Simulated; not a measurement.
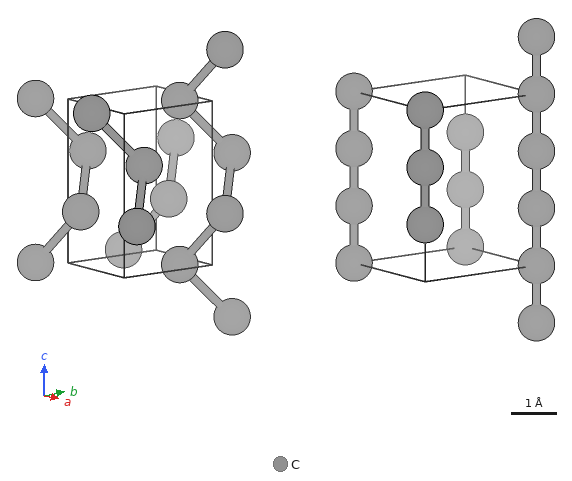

Two geometries of a crystal of C (built on the trigonal selenium_152 type) (coarse preliminary run), drawn at one scale. One is the start of a relaxation, the other its converged end. A ball-and-stick model of the cell of the calculation, seen slightly off an axis.

All numbers below come from an electronic-structure code, DFT PBE, scalar-relativistic, plane waves, PAW. (plane-wave cutoff 420 eV; k-point mesh 6 × 6 × 6; occupations gaussian; smearing width 0.1 eV; no spin polarisation; cell and atoms relaxed; force threshold 0.04 eV/Å; at most 70 steps)

Question: Which of the two is the end point?

Answer: The right one is the relaxed one. Case: trigonal selenium type (P3_121, No. 152). The largest moves relative to the cell, 0.92 Å, are those of C atoms. Cell: a = b 3.239 → 4.096 Å (+26.5 %), c 3.675 → 3.844 Å (+4.6 %). Volume +67.3 %. Some distances before and after: C–C 1.760 → 1.281 Å. Among the angles between lasting bonds that change: C–C–C 103.1° → 180.0°. The space group (tolerance 0.01 Å) goes from P3_121 (No. 152) to P6/mmm (No. 191). Over 15 accepted moves (19 points after the start) the energy falls by 2557 meV per atom. The largest force component goes from 3.7 to 0.00027 eV/Å. Pressure: −44.08 GPa at the start and 0.16 GPa at the end. The line search rejected the trial step at point 9 of the run, counted from 0. The SCF was repeated 3 times at an unchanged geometry on a basis and grid sized afresh for the cell, which shifted the energy by 28.0 meV per atom at most. The run took about 40 core-seconds on a shared host.
